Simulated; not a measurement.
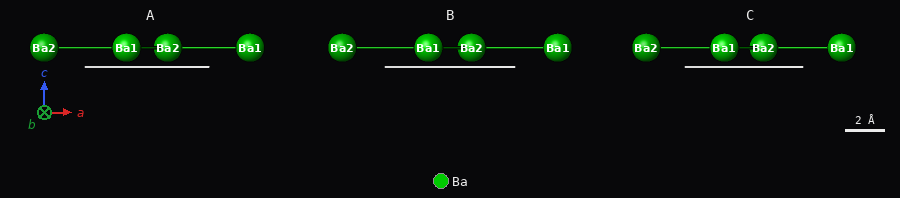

3 geometries from one relaxation of a free-standing layer of Ba (a generated structure, set up in P6/mmm), in shuffled order. The picture is a ball-and-stick view of the cell of the calculation, outlined in the plane, without the vacuum, seen along the b axis.

The calculation used DFT PBE, scalar-relativistic, plane waves, PAW. (plane-wave cutoff 420 eV; k-point mesh 12 × 12 × 1; occupations gaussian; smearing width 0.1 eV; no spin polarisation; cell and atoms relaxed; force threshold 0.01 eV/Å; at most 80 steps)

Put them in the order of the run, from the start to the converged end.

Answer. C, A, B. They are steps 0, 2, 4, at +41.4 meV per atom, +9.7 meV per atom relative to the last. The energy falls by 41.4 meV per atom in 3 accepted moves (4 points after the start). All forces vanish by symmetry, so only the cell relaxes. At 1 point the geometry stayed and the basis and grid were re-selected for the new cell (energy shift of 0.4 meV per atom at most each time). The atoms keep their places relative to the cell and the layer's centre (all moves are under 0.005 Å). In the plane the drawn cell goes a 7.037 → 7.758 Å (+10.2 %), b 7.037 → 7.758 Å (+10.2 %). Near-neighbour distances that change, for instance: Ba1–Ba2 4.063 → 4.479 Å.

Cost: the PBE cell relaxation behind this (2 atoms in its input) took 2.4 min of wall time on one thread of Arm Neoverse V1, with a peak memory of 1 GiB. Command: `dft run input.yaml --threads 1 --pin off --max-ram 2048MiB --backend cpu --events-out ev --progress --plain --runs-dir out`. The host was shared with other jobs. The program was a development build.
